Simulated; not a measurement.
Nudged elastic band of Ba16H (part 3 of 3)

Continued. System: Ba16H (defect cell, 17 atoms in the cell). Method: DFT PBE-D3(BJ), scalar-relativistic, plane waves, PAW, no spin polarisation; cutoff 420 eV, 2×2×2 k-mesh, Fermi–Dirac smearing of 0.05 eV. It belongs to a series of runs on one base structure; here: band between the two ends.

Geometry of the input (Å; fractional positions):
```
10.0400  0.0000  0.0000
0.0000  10.0400  0.0000
0.0000  0.0000  10.0400
Ba 0.0041  0.0001  0.0065
Ba 0.4931  0.0001  -0.0066
Ba -0.0005  0.5001  0.0191
Ba 0.0041  0.0001  0.4925
Ba 0.2507  0.2697  0.2495
Ba 0.5115  0.5001  -0.0078
Ba 0.4932  0.0001  0.5056
Ba 0.7386  0.2429  0.2495
Ba -0.0005  0.5001  0.4798
Ba 0.2507  0.7306  0.2495
Ba 0.2460  0.2571  0.7495
Ba 0.5115  0.5001  0.5067
Ba 0.7386  0.7574  0.2495
Ba 0.7571  0.2441  0.7495
Ba 0.2460  0.7431  0.7495
Ba 0.7571  0.7561  0.7495
H  0.1253  0.5002  0.2494
```

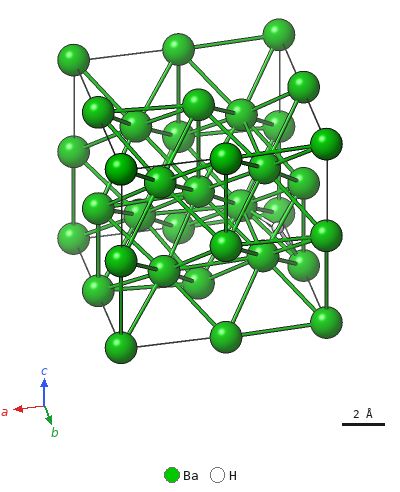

*The input geometry (ball-and-stick view of the cell of the calculation, seen at an oblique angle). An atom can appear more than once, as a periodic image.*

**Output, continued**
```
  k-point 7: bands = ["-23.0794", "-23.0783", "-23.0679", "-23.0653", "-23.0543", "-23.0369", "-23.0358", "-23.0277", "-23.0232", "-23.0136", "-23.0124", "-23.0068", "-23.0066", "-22.9116", "-22.8848", "-22.8808", "-8.3910", "-8.3803", "-8.3772", "-8.3668", "-8.3663", "-8.3644", "-8.3613", "-8.3556", "-8.3549", "-8.3507", "-8.3477", "-8.3413", "-8.3392", "-8.3375", "-8.3346", "-8.3228", "-8.3225", "-8.3134", "-8.3114", "-8.3092", "-8.2855", "-8.2826", "-8.2772", "-8.2678", "-8.1336", "-8.1229", "-8.1225", "-8.1176", "-8.1139", "-8.1084", "-8.1039", "-8.0960", "-8.0890", "-8.0890", "-8.0874", "-8.0851", "-8.0844", "-8.0843", "-8.0736", "-8.0699", "-8.0679", "-8.0264", "-8.0225", "-8.0179", "-8.0087", "-8.0058", "-7.9694", "-7.9411", "2.2615", "4.5265", "4.5323", "4.5369", "4.5372", "4.5407", "4.5541", "4.5546", "4.9981", "6.0177", "6.0238", "6.0253", "6.0369", "6.0573", "6.0634", "6.0644", "6.0794", "6.0818", "6.0908", "6.0994", "6.1210", "6.1215", "6.1446", "6.1447", "6.1878", "6.2788", "6.3059", "6.3143", "6.3192", "6.3232", "6.3311", "6.3426", "6.5556", "6.5568"]
this run last wrote the band of iteration 5 to [file]
--- NEB band (7 images, 5 band iterations, 356 SCF iterations) ---
  forward barrier  = 0.125594 eV
  backward barrier = 0.125519 eV
  lagrangian_above_aufbau_ev (what the smearing adds, to first order; not taken off the barriers): saddle image -0.085505 eV, end points -0.049742 and -0.049107 eV
  climbing image's point = a first-order saddle point (lowest curvatures found: -0.65 and 0.27 eV/Å²)
  energies are F+E_penalty+E_count in eV, relative to image 0
  image     s (Å)  Δ vs image 0  max|band force component| (eV/Å)
      0    0.0000      0.000000                                 —
      1    0.5657      0.046167                          1.519e-2
      2    0.8906      0.102597                          9.839e-3
  *   3    1.1676      0.125594                          4.543e-3
      4    1.4454      0.102469                          9.809e-3
      5    1.7716      0.045838                          1.511e-2
      6    2.3412      0.000075                                 —
  saddle-point geometry (image 3):
  cell:  # Å, volume = 1012.0481 Å³
    - [10.04, 0.0, 0.0]
    - [0.0, 10.04, 0.0]
    - [0.0, 0.0, 10.04]
  atoms:
    - { symbol: Ba, position: [-0.001612633665980368, -2.5116223359295043e-5, -0.0017847458765509843] }
    - { symbol: Ba, position: [0.4976695601241481, -2.509118106947929e-5, -0.010106873545873434] }
    - { symbol: Ba, position: [0.015742255196280003, 0.49997503149170996, 0.015593582439209124] }
    - { symbol: Ba, position: [-0.00989683975994225, -2.491082973753414e-5, 0.49749946567773706] }
    - { symbol: Ba, position: [0.25159407298907366, 0.24893869388259537, 0.2514000958445231] }
    - { symbol: Ba, position: [0.47995057098186206, 0.4999752325603673, 0.006743838270684655] }
    - { symbol: Ba, position: [0.5065666777611187, -2.5018517973749928e-5, 0.5064327530261105] }
    - { symbol: Ba, position: [0.7423094881753336, 0.2496902580444129, 0.24502093227038618] }
    - { symbol: Ba, position: [0.0069093328924477995, 0.49997492859107256, 0.4797544303221624] }
    - { symbol: Ba, position: [0.2515940712917249, 0.7510114383017001, 0.25140037911569496] }
    - { symbol: Ba, position: [0.24518116896247102, 0.2497300056593967, 0.7421600132768199] }
    - { symbol: Ba, position: [0.5021168494002878, 0.4999750596610879, 0.5019419431348418] }
    - { symbol: Ba, position: [0.7423095868441307, 0.750259800841394, 0.24502102456184308] }
    - { symbol: Ba, position: [0.7530292816654601, 0.2571734654478271, 0.7528503381029743] }
    - { symbol: Ba, position: [0.24518115257450665, 0.7502199948091461, 0.7421598841154226] }
    - { symbol: Ba, position: [0.7530292494913458, 0.7427764778333747, 0.7528504077595167] }
    - { symbol: H, position: [0.2048181250757316, 0.49997557462805514, 0.20462205150449814] }
```

**The last band as extended XYZ (Å, eV, eV/Å)**
```
17
Lattice="10.0400 0.0000 0.0000 0.0000 10.0400 0.0000 0.0000 0.0000 10.0400" Properties=species:S:1:pos:R:3:forces:R:3 image=0 energy=-95212.49673
Ba    0.0414    0.0014    0.0653    0.0016   0.0000   0.0008
Ba    4.9512    0.0014   -0.0663    0.0008   0.0000   0.0020
Ba   -0.0047    5.0214    0.1917    0.0002   0.0000  -0.0029
Ba    0.0414    0.0014    4.9444    0.0016   0.0000  -0.0011
Ba    2.5175    2.7078    2.5046   -0.0004  -0.0029   0.0000
Ba    5.1354    5.0214   -0.0781    0.0007   0.0000  -0.0002
Ba    4.9513    0.0014    5.0760    0.0006   0.0000  -0.0023
Ba    7.4160    2.4387    2.5048   -0.0005   0.0000  -0.0001
Ba   -0.0046    5.0215    4.8170    0.0002   0.0000   0.0032
Ba    2.5175    7.3352    2.5046   -0.0004   0.0028   0.0000
Ba    2.4701    2.5816    7.5247   -0.0016   0.0012   0.0000
Ba    5.1353    5.0214    5.0876    0.0008   0.0000   0.0001
Ba    7.4160    7.6041    2.5048   -0.0005   0.0001  -0.0001
Ba    7.6011    2.4512    7.5248   -0.0005   0.0018  -0.0001
Ba    2.4701    7.4612    7.5247   -0.0016  -0.0011   0.0000
Ba    7.6011    7.5916    7.5248   -0.0006  -0.0017  -0.0001
H     1.2576    5.0216    2.5040   -0.0006  -0.0002   0.0007
17
Lattice="10.0400 0.0000 0.0000 0.0000 10.0400 0.0000 0.0000 0.0000 10.0400" Properties=species:S:1:pos:R:3:forces:R:3 image=1 energy=-95212.45057
Ba   -0.0248    0.0009    0.0206    0.0077   0.0000   0.0044
Ba    4.9884    0.0009   -0.0967    0.0034   0.0000  -0.0048
Ba    0.1060    5.0209    0.2007   -0.0116   0.0000   0.0066
Ba   -0.0730    0.0009    4.9813    0.0212   0.0000  -0.0120
Ba    2.5266    2.5562    2.5194   -0.0001   0.0286  -0.0050
Ba    4.9692    5.0209   -0.0191    0.0513   0.0000  -0.0308
Ba    5.0419    0.0009    5.1025   -0.0109   0.0000  -0.0044
Ba    7.4209    2.4894    2.4805   -0.0035  -0.0048  -0.0003
Ba    0.0804    5.0209    4.7510    0.0153   0.0000  -0.0241
Ba    2.5266    7.4855    2.5194   -0.0001  -0.0286  -0.0050
Ba    2.4494    2.5295    7.4864    0.0047   0.0102   0.0088
Ba    5.0546    5.0209    5.0556    0.0104   0.0000  -0.0026
Ba    7.4209    7.5523    2.4805   -0.0035   0.0048  -0.0003
Ba    7.5774    2.5598    7.5466    0.0119  -0.0075  -0.0102
Ba    2.4494    7.5122    7.4864    0.0047  -0.0102   0.0088
Ba    7.5774    7.4820    7.5466    0.0119   0.0075  -0.0102
H     1.6217    5.0209    2.4055   -0.1130   0.0000   0.0810
17
Lattice="10.0400 0.0000 0.0000 0.0000 10.0400 0.0000 0.0000 0.0000 10.0400" Properties=species:S:1:pos:R:3:forces:R:3 image=2 energy=-95212.39414
Ba   -0.0277    0.0003   -0.0031    0.0008   0.0000   0.0010
Ba    4.9943    0.0003   -0.1006    0.0026   0.0000  -0.0040
Ba    0.1404    5.0203    0.1798   -0.0130   0.0000  -0.0012
Ba   -0.0966    0.0003    4.9946    0.0112   0.0000  -0.0070
Ba    2.5227    2.5123    2.5239    0.0092   0.0041  -0.0050
Ba    4.8818    5.0203    0.0316    0.0418   0.0000  -0.0262
Ba    5.0695    0.0003    5.0978   -0.0083   0.0000  -0.0034
Ba    7.4363    2.5009    2.4698    0.0010  -0.0007  -0.0004
Ba    0.0920    5.0203    4.7662    0.0189   0.0000  -0.0319
Ba    2.5227    7.5284    2.5239    0.0092  -0.0041  -0.0050
Ba    2.4527    2.5155    7.4668    0.0039   0.0076   0.0065
Ba    5.0412    5.0203    5.0444    0.0005   0.0000  -0.0064
Ba    7.4363    7.5397    2.4698    0.0010   0.0007  -0.0004
Ba    7.5653    2.5805    7.5549    0.0092   0.0009  -0.0078
Ba    2.4527    7.5251    7.4668    0.0039  -0.0076   0.0065
Ba    7.5653    7.4601    7.5549    0.0092  -0.0009  -0.0078
H     1.8637    5.0203    2.2336   -0.1010   0.0000   0.0922
17
Lattice="10.0400 0.0000 0.0000 0.0000 10.0400 0.0000 0.0000 0.0000 10.0400" Properties=species:S:1:pos:R:3:forces:R:3 image=3 energy=-95212.37114
Ba   -0.0162   -0.0003   -0.0179   -0.0015   0.0000  -0.0016
Ba    4.9966   -0.0003   -0.1015    0.0006   0.0000   0.0014
Ba    0.1581    5.0197    0.1566    0.0004   0.0000   0.0004
Ba   -0.0994   -0.0003    4.9949    0.0013   0.0000   0.0006
Ba    2.5260    2.4993    2.5241   -0.0012   0.0042  -0.0011
Ba    4.8187    5.0198    0.0677    0.0011   0.0000  -0.0004
Ba    5.0859   -0.0003    5.0846   -0.0030   0.0000  -0.0032
Ba    7.4528    2.5069    2.4600    0.0031   0.0034   0.0016
Ba    0.0694    5.0197    4.8167   -0.0004   0.0000   0.0011
Ba    2.5260    7.5402    2.5241   -0.0012  -0.0041  -0.0011
Ba    2.4616    2.5073    7.4513    0.0016   0.0032   0.0030
Ba    5.0413    5.0198    5.0395   -0.0045   0.0000  -0.0045
Ba    7.4528    7.5326    2.4600    0.0031  -0.0034   0.0016
Ba    7.5604    2.5820    7.5586   -0.0002   0.0040  -0.0002
Ba    2.4616    7.5322    7.4513    0.0016  -0.0032   0.0030
Ba    7.5604    7.4575    7.5586   -0.0002  -0.0040  -0.0002
H     2.0564    5.0198    2.0544   -0.0004   0.0000  -0.0004
17
Lattice="10.0400 0.0000 0.0000 0.0000 10.0400 0.0000 0.0000 0.0000 10.0400" Properties=species:S:1:pos:R:3:forces:R:3 image=4 energy=-95212.39427
Ba   -0.0011   -0.0008   -0.0290    0.0011   0.0000   0.0008
Ba    4.9968   -0.0008   -0.0982   -0.0071   0.0000   0.0114
Ba    0.1818    5.0192    0.1393   -0.0013   0.0000  -0.0130
Ba   -0.0980   -0.0008    4.9931   -0.0043   0.0000   0.0027
Ba    2.5261    2.5112    2.5212   -0.0049   0.0042   0.0092
Ba    4.7686    5.0192    0.0907   -0.0321   0.0000   0.0192
Ba    5.0994   -0.0008    5.0686   -0.0032   0.0000  -0.0085
Ba    7.4688    2.5140    2.4517    0.0067   0.0078   0.0038
Ba    0.0337    5.0192    4.8804   -0.0263   0.0000   0.0420
Ba    2.5261    7.5272    2.5212   -0.0049  -0.0042   0.0092
Ba    2.4719    2.5002    7.4354   -0.0004  -0.0010   0.0007
Ba    5.0464    5.0192    5.0398   -0.0063   0.0000   0.0007
Ba    7.4688    7.5244    2.4517    0.0067  -0.0078   0.0038
Ba    7.5570    2.5794    7.5639   -0.0078   0.0008   0.0091
Ba    2.4719    7.5382    7.4354   -0.0004   0.0010   0.0007
Ba    7.5570    7.4590    7.5639   -0.0078  -0.0008   0.0091
H     2.2365    5.0192    1.8615    0.0923   0.0000  -0.1010
17
Lattice="10.0400 0.0000 0.0000 0.0000 10.0400 0.0000 0.0000 0.0000 10.0400" Properties=species:S:1:pos:R:3:forces:R:3 image=5 energy=-95212.45090
Ba    0.0231   -0.0014   -0.0256    0.0045   0.0000   0.0077
Ba    4.9839   -0.0014   -0.0738   -0.0121   0.0000   0.0212
Ba    0.2032    5.0186    0.1052    0.0062   0.0000  -0.0117
Ba   -0.0936   -0.0014    4.9878   -0.0051   0.0000   0.0034
Ba    2.5219    2.5544    2.5254   -0.0049   0.0286   0.0002
Ba    4.7540    5.0186    0.0795   -0.0238   0.0000   0.0152
Ba    5.1043   -0.0014    5.0412   -0.0041   0.0000  -0.0109
Ba    7.4891    2.5271    2.4490    0.0089   0.0103   0.0046
Ba   -0.0168    5.0186    4.9688   -0.0307   0.0000   0.0513
Ba    2.5219    7.4829    2.5254   -0.0049  -0.0286   0.0002
Ba    2.4831    2.4876    7.4205   -0.0003  -0.0051  -0.0038
Ba    5.0579    5.0186    5.0537   -0.0024   0.0000   0.0106
Ba    7.4891    7.5102    2.4490    0.0089  -0.0103   0.0046
Ba    7.5491    2.5575    7.5765   -0.0101  -0.0076   0.0119
Ba    2.4831    7.5497    7.4205   -0.0003   0.0051  -0.0038
Ba    7.5491    7.4798    7.5765   -0.0101   0.0076   0.0119
H     2.4091    5.0186    1.6189    0.0805   0.0000  -0.1125
17
Lattice="10.0400 0.0000 0.0000 0.0000 10.0400 0.0000 0.0000 0.0000 10.0400" Properties=species:S:1:pos:R:3:forces:R:3 image=6 energy=-95212.49666
Ba    0.0699   -0.0019    0.0421    0.0006   0.0000   0.0018
Ba    4.9456   -0.0019    0.0422   -0.0008   0.0000   0.0018
Ba    0.1973    5.0180   -0.0071   -0.0038   0.0001   0.0000
Ba   -0.0666   -0.0019    4.9489    0.0035  -0.0001   0.0003
Ba    2.5076    2.7055    2.5193    0.0001  -0.0025  -0.0003
Ba    4.8178    5.0180   -0.0070    0.0039   0.0001   0.0000
Ba    5.0823   -0.0019    4.9491   -0.0037  -0.0001   0.0001
Ba    7.5277    2.5804    2.4682    0.0000   0.0007  -0.0017
Ba   -0.0784    5.0181    5.1387    0.0024   0.0000  -0.0019
Ba    2.5076    7.3304    2.5193    0.0001   0.0025  -0.0003
Ba    2.5078    2.4317    7.4115    0.0000   0.0026   0.0022
Ba    5.0940    5.0181    5.1386   -0.0025   0.0000  -0.0018
Ba    7.5277    7.4559    2.4681    0.0000  -0.0008  -0.0017
Ba    7.5278    2.4451    7.6025   -0.0001   0.0034  -0.0001
Ba    2.5078    7.6045    7.4116    0.0000  -0.0027   0.0022
Ba    7.5278    7.5913    7.6024   -0.0001  -0.0036   0.0001
H     2.5073    5.0178    1.2581    0.0005   0.0004  -0.0006
```

The PBE-D3(BJ) path search behind this (17 atoms in its input) took 8 min (wall time) on 4 threads of Intel Xeon Platinum 8488C (Sapphire Rapids), with a peak memory of 5 GiB. Command: `dft run input.yaml --threads 4 --pin off --max-ram 10240MiB --backend cpu --events-out ev --progress --plain --runs-dir out`. The host was shared with other jobs. The program was a development build.
